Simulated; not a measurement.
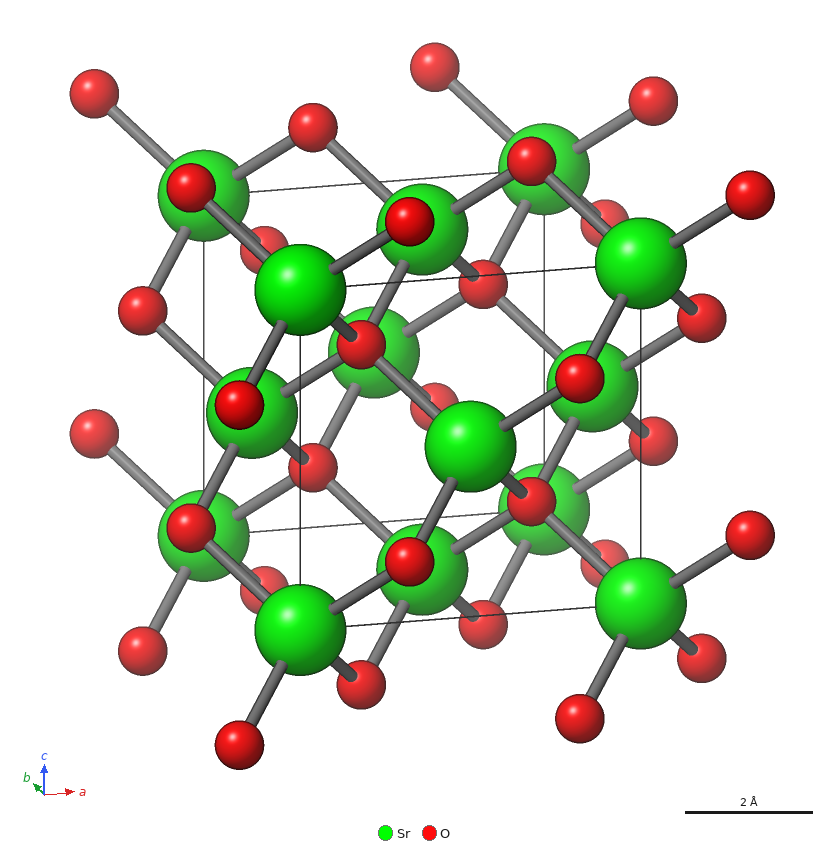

Structure drawing (ball-and-stick), viewed slightly off an axis. One drawn cell (a repeat of the simulation cell) is framed, with atoms on its boundary repeated. Atoms just outside the outline that bond to atoms inside are added.

SrO, a = 5.585 Å, b = 5.610 Å, c = 5.585 Å, α = 90.00°, β = 90.00°, γ = 90.00°. Strictly the space group is I-4m2 (No. 119, within 0.01 Å). It is a distorted form of a face-centred cubic structure, space group F-43m (No. 216) within 0.25 Å: zinc blende (sphalerite type). It goes back to a structure type filled with these elements by a generator (whether the compound takes this form wasn't checked). The cell was then strained or its atoms displaced on purpose. The program was used for an electronic-structure calculation on it.

This one geometry was computed with an electronic-structure code (DFT, plane waves, PAW) at three levels of theory: r2SCAN, HSE06 and PBE. It was relaxed with r2SCAN and then strained.

### How does the band gap change with the level of theory?

PBE: a gap of 2.51 eV, indirect; r2SCAN: a gap of 2.87 eV, indirect; HSE06: a gap of 3.84 eV, indirect.

### Collect the results in a table.

| level | cutoff (eV) | k-mesh of the run's cell | gap (eV) | pressure (GPa) |
| --- | --- | --- | --- | --- |
| r2SCAN | 500 | 8×8×8 | 2.87 | -0.3 |
| HSE06 | 420 | 6×6×6 | 3.84 | -0.6 |
| PBE | 420 | 8×8×8 | 2.51 | 0.7 |

Gaps are taken on the k-mesh, the band path or extra points of each run.

Wall-clock times with 2 atoms in the input: PBE single point, 1.3 s; r2SCAN single point, 2.9 s; HSE06 single point, 24 s. They ran on 4 threads (processor not recorded). The times give a sense of scale, and aren't a controlled comparison. The program was a development build.
